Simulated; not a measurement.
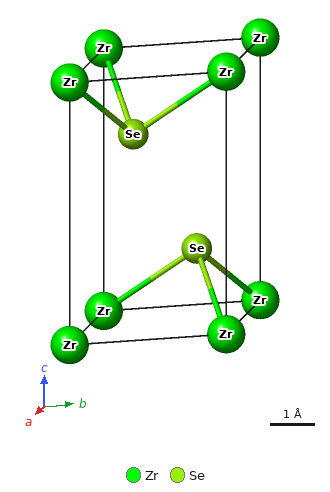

The input geometry (ball-and-stick view of the cell of the calculation, seen slightly off an axis). Near neighbours in the crystal (not all of them lie inside the picture): Zr has 6 Se at 2.69 Å; Se has 3 Zr at 2.69 Å.

# GW calculation of ZrSe₂

- system: ZrSe₂ (P-3m1, 3 atoms in the cell)
- method: DFT, HSE06, plane waves, PAW, no spin polarisation (unnamed code)

The structure was built on a prototype by a generator. The geometry comes from this level: r2scan-rvv10. It belongs to a series of runs on one base structure; here: G0W0 settings.

Input
```yaml
crystal:
  lattice:
    - [3.7881123217, 0.0, 0.0]
    - [-1.8940561609, 3.280601503, 0.0]
    - [0.0, 0.0, 6.1800626954]
  atoms:
    - { symbol: Zr, position: [0.0, 0.0, 0.0] }
    - { symbol: Se, position: [0.3333333333, 0.6666666667, 0.2538098229] }
    - { symbol: Se, position: [0.6666666667, 0.3333333333, 0.7461901771] }
kpoints:
  mp_grid: { grid: [6, 6, 2] }
hamiltonian:
  xc: hse06
scf:
  occupations: { method: fixed }
gw:
  n_empty_bands: 60
  ecut_chi: 80
  qp_bands: [v1, c1]
  qp_kpoints: band_edges
  screening: { model: godby_needs }
```

Launch command:
```bash
dft run input.yaml --threads 4 --pin off --max-ram 3686MiB --backend cpu --events-out ev --progress --plain --runs-dir out
```

What the program printed
```
Engine: dft, aarch64-unknown-linux-gnu
Pseudopotentials: kind: paw
Pseudopotential: Zr, paw, valence charge 12, recommended cutoff 420 eV (normal), Zr.paw
Pseudopotential: Se, paw, valence charge 16, recommended cutoff 420 eV (normal), Se.paw
Functional definition: HSE06
  parameter a = 0.25
  parameter omega = 0.11/bohr
  exchange = pbe_x - a*pbe_x_sr(omega) + a*exact_x_sr(omega)
  correlation = pbe_c
davidson cushion auto → on  (no smearing: the cushion is to keep the highest requested band from converging to the state above it; pin scf.eigensolver.cushion to override)
Crystal: 3 atoms, lattice volume = 76.801 Å³
Basis set: ecut = 420 eV, 1521 PW (Γ)
Bands: 27, of which v1, the nominal top of the filled ones, is band 22 counted from 1 (21 counted from 0)
Symmetry: 12 space group operations
Space group: P-3m1 (ITA 164), of the structure as read, at distance tolerance 4.3e-5 Å
k-points: 14 of 72
Non-local potential: Zr, projectors of the file, l = 0: 3, l = 1: 2, l = 2: 2, l = 3: 2
Non-local potential: Se, projectors of the file, l = 0: 2, l = 1: 2, l = 2: 3, l = 3: 1
PAW form: soft (Blöchl's): semilocal exchange-correlation on the pseudo side does not see the compensation charge
PAW frozen core: Zr, regenerated for the run's functional, and the local potential with it (the file was generated under x = pbe(κ = 0.804, μ = 0.2195149727645171), c = pbe(β = 0.06672455060314922))
PAW frozen core: Se, regenerated for the run's functional, and the local potential with it (the file was generated under x = pbe(κ = 0.804, μ = 0.2195149727645171), c = pbe(β = 0.06672455060314922))
PAW one-centre angular grid: Zr, 590 points (default); XC on 64 Gauss nodes
PAW one-centre angular grid: Se, 590 points (default); XC on 64 Gauss nodes
Initial density: superposition of atomic densities (neutral atoms: chi_scale 0, normalization atom), corrected by the library's trained network
Initial wavefunctions: pseudopotential atomic-orbital guess
Functional: x = pbe(κ = 0.804, μ = 0.2195149727645171), c = pbe(β = 0.06672455060314922), warm-up for x = pbe(κ = 0.804, μ = 0.2195149727645171) + 0.25 (exact − pbe) at short range (hse, ω = 0.20786987370883472 Å⁻¹), c = pbe(β = 0.06672455060314922); HSE06 as pw.x's `hse` composes it (authors' and Libxc's form: `xc: wpbeh`)
SCF iter   1: F=—  HF=-15126.016868 eV  |F-HF|=—  |Δ(HF+E_count)|=         —  Δρ=1.58e-3  dr2=2.89e-3  ethr=1.77e-3  ⟨swp⟩=5.4  Hψ=1465  notcnv=0
preconditioner: auto → none  [insulator: Δε(μ)=0.317 eV  Ē_g=7.887 eV  n_scr=22 (ndim 8)  ℏωp=16.9 eV  f_vac=0.059]
SCF iter   2: F=—  HF=-15126.017874 eV  |F-HF|=—  |Δ(HF+E_count)|=   1.01e-3  Δρ=1.17e-3  dr2=3.01e-3  ethr=6.58e-6  ⟨swp⟩=4.1  Hψ=1290  notcnv=0  defer=1
SCF iter   3: F=—  HF=-15126.017452 eV  |F-HF|=—  |Δ(HF+E_count)|=   4.22e-4  Δρ=5.22e-4  dr2=3.91e-4  ethr=6.58e-6  ⟨swp⟩=3.7  Hψ=943  notcnv=0  defer=1
iter 4 solved again at ethr=7.24e-8 eV; its pass at ethr=8.88e-7 eV (dr2=3.19e-5 eV) is discarded
SCF iter   4: F=—  HF=-15126.017475 eV  |F-HF|=—  |Δ(HF+E_count)|=   2.23e-5  Δρ=2.55e-4  dr2=3.16e-5  ethr=7.24e-8  ⟨swp⟩=2.4  Hψ=1731  notcnv=0
SCF iter   5: F=-15126.017522 eV  HF=-15126.017520 eV  |F-HF|=1.94e-6  |Δ(HF+E_count)|=   4.54e-5  Δρ=4.46e-5  dr2=6.20e-7  ethr=7.18e-8  ⟨swp⟩=3.1  Hψ=996  notcnv=0
SCF 1 stopped early in 5 iterations: F = -15126.017522 eV  dr2 = 6.20e-7
  greatest PAW one-centre occupation: 1.000 electrons in one spin orbital (limit 2), on the Se atom at site 2 (counted from 0), in its partial waves of l = 2
Initial density: handed on by an earlier stage of this run
Initial wavefunctions: those handed on with the density
Functional: x = pbe(κ = 0.804, μ = 0.2195149727645171) + 0.25 (exact − pbe) at short range (hse, ω = 0.20786987370883472 Å⁻¹), c = pbe(β = 0.06672455060314922); HSE06 as pw.x's `hse` composes it (authors' and Libxc's form: `xc: wpbeh`)
Exchange kernel: α = 0.2500, screened, ω = 0.2079 Å⁻¹, Wigner–Seitz truncation, v(0) = 1026.1748 eV·Å³, q-mesh 6×6×2, nearest image of the exchange supercell L = 12.36 Å, pair-density grid 18×18×27, without the augmentation charges, whose exchange is taken in its separable form by FFT convolution over the k-point mesh (sized by the pseudopotential files, 24×24×45 at the most), smooth part of the exact exchange by density-matrix convolution
Frozen-core exchange: fock
SCF iter   1: F=—  HF=-15131.684274 eV  |F-HF|=—  |Δ(HF+E_count)|=         —  Δρ=9.44e-3  dr2=2.36e-1  ethr=1.41e-8  ⟨swp⟩=8.9  Hψ=2351  notcnv=0
preconditioner: auto → none  [insulator: Δε(μ)=1.177 eV  Ē_g=9.437 eV  n_scr=22 (ndim 8)  ℏωp=16.9 eV  f_vac=0.059]
SCF iter   2: F=—  HF=-15131.678436 eV  |F-HF|=—  |Δ(HF+E_count)|=   5.84e-3  Δρ=9.95e-3  dr2=2.88e-1  ethr=1.41e-8  ⟨swp⟩=7.8  Hψ=2384  notcnv=0
SCF iter   3: F=—  HF=-15131.622560 eV  |F-HF|=—  |Δ(HF+E_count)|=   5.59e-2  Δρ=2.06e-3  dr2=4.53e-3  ethr=1.41e-8  ⟨swp⟩=7.5  Hψ=2206  notcnv=0
SCF iter   4: F=—  HF=-15131.635945 eV  |F-HF|=—  |Δ(HF+E_count)|=   1.34e-2  Δρ=1.38e-3  dr2=1.52e-3  ethr=1.41e-8  ⟨swp⟩=5.2  Hψ=1781  notcnv=0
SCF iter   5: F=—  HF=-15131.635571 eV  |F-HF|=—  |Δ(HF+E_count)|=   3.74e-4  Δρ=5.33e-4  dr2=1.27e-4  ethr=1.41e-8  ⟨swp⟩=5.1  Hψ=1578  notcnv=0
SCF iter   6: F=—  HF=-15131.635818 eV  |F-HF|=—  |Δ(HF+E_count)|=   2.47e-4  Δρ=1.52e-4  dr2=1.87e-5  ethr=1.41e-8  ⟨swp⟩=5.0  Hψ=1313  notcnv=0
SCF iter   7: F=-15131.635815 eV  HF=-15131.635815 eV  |F-HF|=9.01e-8  |Δ(HF+E_count)|=   3.40e-6  Δρ=1.89e-5  dr2=2.85e-6  ethr=1.41e-8  ⟨swp⟩=3.0  Hψ=978  notcnv=0
SCF 2 stopped early in 7 iterations: F = -15131.635815 eV  dr2 = 2.85e-6
hybrid outer 1: dexx = +1.620e-2 eV, tail = 1.19e-4 eV
Exchange kernel: α = 0.2500, screened, ω = 0.2079 Å⁻¹, Wigner–Seitz truncation, v(0) = 1026.1748 eV·Å³, q-mesh 6×6×2, nearest image of the exchange supercell L = 12.36 Å, pair-density grid 18×18×27, without the augmentation charges, whose exchange is taken in its separable form by FFT convolution over the k-point mesh (sized by the pseudopotential files, 24×24×45 at the most), smooth part of the exact exchange by density-matrix convolution
Frozen-core exchange: fock
SCF iter   1: F=—  HF=-15131.636107 eV  |F-HF|=—  |Δ(HF+E_count)|=         —  Δρ=5.15e-5  dr2=1.25e-6  ethr=1.35e-6  ⟨swp⟩=2.1  Hψ=841  notcnv=0
preconditioner: auto → none  [insulator: Δε(μ)=0.958 eV  Ē_g=9.210 eV  n_scr=22 (ndim 8)  ℏωp=16.9 eV  f_vac=0.061]
SCF iter   2: F=—  HF=-15131.636108 eV  |F-HF|=—  |Δ(HF+E_count)|=   1.15e-6  Δρ=2.63e-5  dr2=4.40e-7  ethr=2.53e-9  ⟨swp⟩=4.0  Hψ=1395  notcnv=0
SCF iter   3: F=—  HF=-15131.636108 eV  |F-HF|=—  |Δ(HF+E_count)|=   8.15e-8  Δρ=1.07e-5  dr2=1.50e-7  ethr=6.91e-10  ⟨swp⟩=2.9  Hψ=861  notcnv=0
SCF iter   4: F=-15131.636109 eV  HF=-15131.636109 eV  |F-HF|=2.67e-8  |Δ(HF+E_count)|=   7.38e-7  Δρ=6.52e-6  dr2=3.63e-8  ethr=6.97e-11  ⟨swp⟩=4.1  Hψ=1473  notcnv=0
SCF 3 converged in 4 iterations: F = -15131.636109 eV  dr2 = 3.63e-8
```

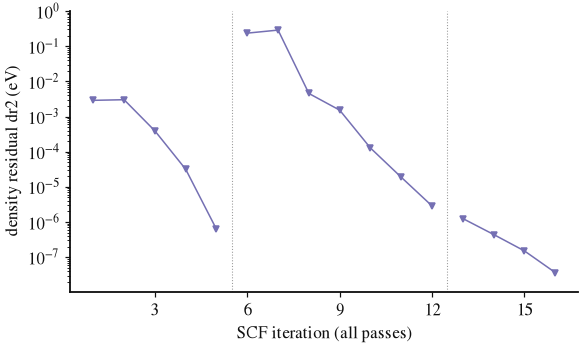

Convergence of the self-consistent field: density residual dr2 against the SCF iteration. The run starts with a semilocal functional; after that each stretch between dotted lines is one SCF of the hybrid functional between two exact rebuilds of the exchange operator by the outer loop. Early passes are stopped at a loose threshold. The passes take 5, 7 and 4 iterations.

```
hybrid outer 2: dexx = +1.017e-6 eV, tail = 1.08e-7 eV, Δε = 1.35e-3 eV (about 8.10e-5 eV left of the loop's levels)
NSCF: frozen V_eff on 14 k-points
Exchange-term sweep: 0 of 14 (spin, k) points
Exchange-term sweep: 1 of 14 (spin, k) points
Exchange-term sweep: 2 of 14 (spin, k) points
Exchange-term sweep: 3 of 14 (spin, k) points
Exchange-term sweep: 4 of 14 (spin, k) points
Exchange-term sweep: 5 of 14 (spin, k) points
Exchange-term sweep: 6 of 14 (spin, k) points
Exchange-term sweep: 7 of 14 (spin, k) points
Exchange-term sweep: 8 of 14 (spin, k) points
Exchange-term sweep: 9 of 14 (spin, k) points
Exchange-term sweep: 10 of 14 (spin, k) points
Exchange-term sweep: 11 of 14 (spin, k) points
Exchange-term sweep: 12 of 14 (spin, k) points
Exchange-term sweep: 13 of 14 (spin, k) points
Exchange-term sweep: 14 of 14 (spin, k) points
G₀W₀ screening: q 1/14
G₀W₀ screening: q 2/14 (q-point 11)
G₀W₀ screening: q 3/14 (q-point 12)
G₀W₀ screening: q 4/14 (q-point 3)
G₀W₀ screening: q 5/14 (q-point 4)
G₀W₀ screening: q 6/14 (q-point 5)
G₀W₀ screening: q 7/14 (q-point 6)
G₀W₀ screening: q 8/14 (q-point 9)
G₀W₀ screening: q 9/14 (q-point 10)
G₀W₀ screening: q 10/14 (q-point 7)
G₀W₀ screening: q 11/14 (q-point 8)
G₀W₀ screening: q 12/14 (q-point 13)
G₀W₀ screening: q 13/14 (q-point 14)
G₀W₀ screening: q 14/14 (q-point 2)
G₀W₀ self-energy: k 1/8
G₀W₀ self-energy: k 2/8
G₀W₀ self-energy: k 3/8
G₀W₀ self-energy: k 4/8
G₀W₀ self-energy: k 5/8
G₀W₀ self-energy: k 6/8
G₀W₀ self-energy: k 7/8
G₀W₀ self-energy: k 8/8
hybrid SCF converged: 2 outer / 11 inner (+5 warm-up), last move |dexx| = 1.02e-6 eV, tail = 1.08e-7 eV
Stability not checked: this state was not tested for a lower state beside it, because the functional holds exact exchange (a hybrid, or Hartree-Fock), whose exchange loop this test does not read (fock_operator; see scf.lower_state_search)
Free energy (F): -15131.636109 eV
Frozen-core exchange: fock
Harris-Foulkes:  -15131.636109 eV  (|F-HF|=2.67e-8)
Internal energy: -15131.636109 eV  (E = F + TS)
E sigma→0 (E₀):  -15131.636109 eV
Fermi energy:    8.406107 eV
--- Per-component energies (eV) ---
  E_band       = -1013.969256
  E_kinetic    = 567.933578
  E_local      = -5831.649516  (includes V_loc(G=0)·N_el)
  E_nonlocal   = -1116.868228
  E_hartree    = 2756.184077
  E_xc         = -298.085829
  E_vxc        = -310.455691  (∫ρ·V_xc dr)
  E_exx        = -168.046123  (= α·E_x^exact, valence–valence)
  E_paw        = -6681.471367  (= ΣΔE_a)
  E_vpaw       = 500.795767  (= ΣTr[D̂ρ^β])
  E_aug_tail   = -0.001174  (compensation charges beyond the density's cutoff)
  E_ewald      = -4357.095469
  E_core_change = -2.536059  (= ΣΔE_core)
  E_smearing   = -0.000000  (= −TS)
  E_closure    = -0.000000  (closes the sum)
  Σ components = -15131.636109   (vs F -15131.636109, Δ=0.00e0)
--- Band table (eV; the first three rows and the last of 14) ---
  k-point 0: bands = ["-44.6333", "-42.2164", "-42.2164", "-42.2160", "-42.2160", "-42.2114", "-42.2111", "-42.2076", "-42.2076", "-42.2075", "-42.2075", "-21.2895", "-21.1518", "-21.1518", "-6.1216", "-4.6835", "3.1561", "5.4136", "5.4136", "8.3602", "8.3602", "8.4061", "10.1996", "10.1996"]
  k-point 1: bands = ["-44.6332", "-42.2164", "-42.2164", "-42.2161", "-42.2161", "-42.2113", "-42.2112", "-42.2077", "-42.2077", "-42.2074", "-42.2074", "-21.2893", "-21.1518", "-21.1518", "-5.7984", "-5.1451", "4.4827", "5.4712", "5.4712", "6.0931", "8.1654", "8.1654", "10.1682", "10.1682"]
  k-point 2: bands = ["-44.6303", "-42.2164", "-42.2164", "-42.2159", "-42.2153", "-42.2112", "-42.2110", "-42.2076", "-42.2075", "-42.2075", "-42.2073", "-21.2767", "-21.2089", "-21.1642", "-5.8465", "-4.7088", "3.5701", "5.0573", "5.5454", "6.5639", "7.6263", "8.1918", "10.1488", "10.9686"]
  k-point 13: bands = ["-44.6198", "-42.2165", "-42.2162", "-42.2162", "-42.2127", "-42.2107", "-42.2107", "-42.2072", "-42.2072", "-42.2071", "-42.2070", "-21.3062", "-21.3062", "-21.2317", "-4.7407", "-4.7407", "4.2537", "4.2537", "4.6638", "5.6839", "6.1456", "6.1456", "11.0557", "11.4415"]
  guard bands above this table: 3 of the run's 27 bands. The solve was not asked for them (output.publish_guard_bands: true or output.eigenvalues: true publishes all)
--- G₀W₀: ω_p = 28.1060 eV, 72 q-points, 60 empty bands' worth ---
  eigenvalues of the whole cell's RPA ε∞ on this k-mesh (on a slab, of 1 + 4πα/V) = 5.6219, 11.7080, 11.7080; static W/v taken at q = 0 is 0.120068
  GN-PPA: 402638/1118449 pairs with Re ω̃² < 0 across q-mesh
  gw.qp_kpoints: band_edges: 8 of 14 stored k-points solved, in 1 pass; an edge of the gap read off the rows below is read off those points alone
    valence top: of the k-points left out ik 8 came nearest to being solved in a further pass, in band 22 (counted from 1, as in the quasiparticle table): it holds the edge there only if its correction is more favourable than any solved in that band by at least 0.838 eV; those differ by 0.081 eV
    conduction bottom: of the k-points left out ik 11 came nearest to being solved in a further pass, in band 23 (counted from 1, as in the quasiparticle table): it holds the edge there only if its correction is more favourable than any solved in that band by at least 0.866 eV; those differ by 0.077 eV
    ik  band        ε_KS         Σx   Σc(E_QP)       V_xc       Z   E_QP_lin       E_QP  E_QP is
     0    22      8.4061   -17.5196     1.8976   -15.9599  0.8083     8.7434     8.7440  root
     0    23     10.1996   -10.1384    -4.3800   -15.0211  0.8037    10.7038    10.7023  root
     1    22      8.1654   -17.4434     1.8029   -15.9678  0.8101     8.4923     8.4928  root
     1    23     10.1682   -10.0652    -4.3728   -14.9340  0.8040    10.6657    10.6642  root
     2    22      8.1918   -17.5437     1.9528   -15.9284  0.8074     8.5287     8.5293  root
     2    23     10.1488    -9.8946    -4.1964   -14.5658  0.8056    10.6248    10.6236  root
     3    22      7.5410   -16.9370     1.6812   -15.5450  0.8074     7.8298     7.8302  root
     3    23     10.1312    -9.9110    -4.1649   -14.5505  0.8061    10.6071    10.6058  root
     4    22      6.9725   -17.1524     2.0373   -15.3805  0.8046     7.2375     7.2380  root
     4    23      9.7359    -9.7891    -3.8924   -14.1359  0.8082    10.1915    10.1904  root
     5    22      7.1722   -17.2694     1.9795   -15.5710  0.8059     7.4529     7.4533  root
     5    23      9.6333    -9.4988    -3.9398   -13.8711  0.8089    10.0668    10.0658  root
     6    22      6.8628   -17.3213     2.2243   -15.3534  0.8048     7.1189     7.1192  root
     6    23      9.5591    -9.8789    -3.7499   -14.0851  0.8089    10.0164    10.0154  root
     7    22      7.2765   -17.4980     2.1858   -15.6033  0.8047     7.5672     7.5676  root
     7    23      9.3636    -9.4104    -3.8602   -13.6964  0.8094     9.7904     9.7894  root
```

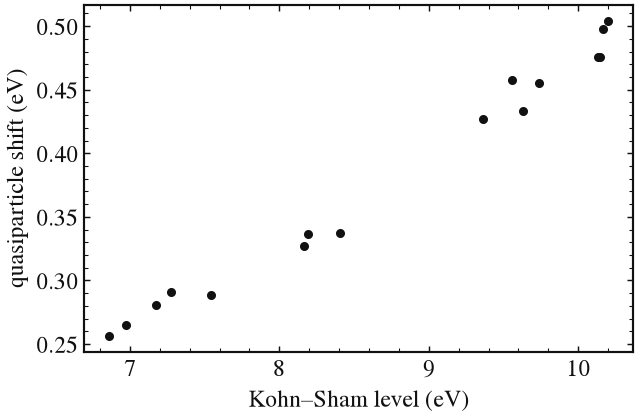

Quasiparticle corrections (linearised) against the Kohn–Sham levels, for the bands and k-points computed. On this mesh the gap goes from 0.96 to 1.05 eV.

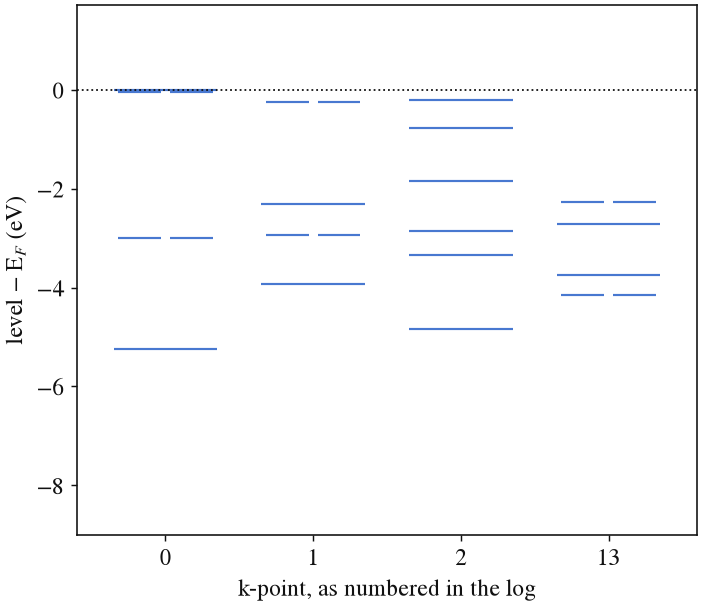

Kohn–Sham levels near the Fermi level (dotted) at the few k-points that the log prints; levels within 0.02 eV of each other stand side by side. Among these points the highest filled and lowest empty levels are 1.74 eV apart; the gap on the full mesh, 0.96 eV, has an edge at a point that isn't printed.

Results in brief

```csv
quantity,value
outcome,converged
space group (tolerance 0.01 Å),P-3m1 (164)
electrons treated,44
free energy,−15131.6361 eV
Fermi energy,8.406 eV
gap on the k-point mesh,0.96 eV
quasiparticle gap on the mesh,1.05 eV
hardware,"4 threads of Arm Neoverse V2, 24 GiB of memory available, shared host"
wall time,35 s (CPU time 1.9 min)
peak memory,1.5 GiB
```

Remarks

Settings noted for this run: G0W0 settings. The GW levels are not extrapolated in basis or mesh.
